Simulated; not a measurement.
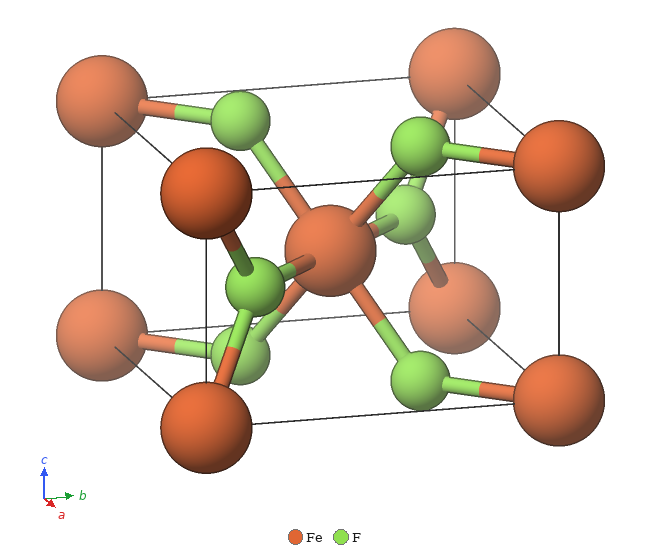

Ball-and-stick drawing of the structure, looking slightly off an axis. Thin lines show the conventional unit cell, with boundary atoms drawn in all their periodic places. Cell: a = 4.48 Å, b = 4.48 Å, c = 2.96 Å, α = 90.00°, β = 90.00°, γ = 90.00°.

Shown is a generated cell, made by putting these elements into a known structure type (the compound may or may not exist in this form), as it stood before any relaxation. A calculation with the program used it as input.

In words:

Answer. The solid is FeF2. Space group: P4_2/mnm (No. 136). Lattice: primitive tetragonal. The prototype is rutile. Cell content 2 Fe, 4 F; Z = 2. Each Fe atom is coordinated by six F in a distorted octahedral arrangement at about 1.9 Å. Around each F lie three Fe at about 1.9 Å. The bonds build a three-dimensional framework.

Calculation details: DFT, PAW plane waves, PBE; E_cut = 420 eV, the zone sampled with 8×8×11 points, Gaussian smearing of 0.17 eV, no spin polarisation (a spin-restricted run, not always the ground state).

Predict the gap.

Answer. No gap: in this calculation bands cross the Fermi level.

What net charge does each kind of atom have (Bader)?

Answer. Fe +1.35 e; F -0.67 e.

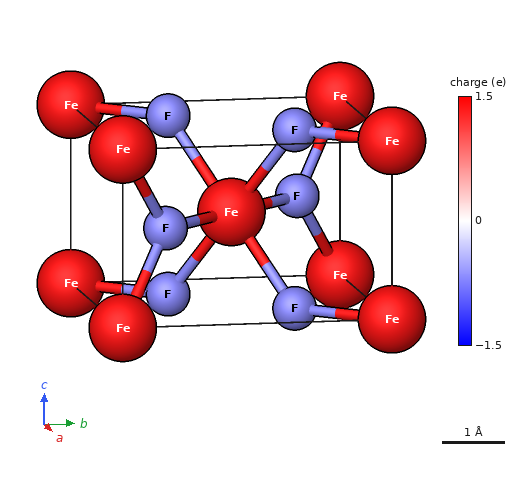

The atoms coloured by those charges. The run's cell of 6 atoms is drawn.

Is this an equilibrium geometry for the method given?

Answer. No. The largest force is 0.14 eV/Å, on F. The pressure is 11.1 GPa, so the cell would expand.

The run behind this (6 atoms in its input) took 58 s of wall time on one thread (processor not recorded). The program was a development build.
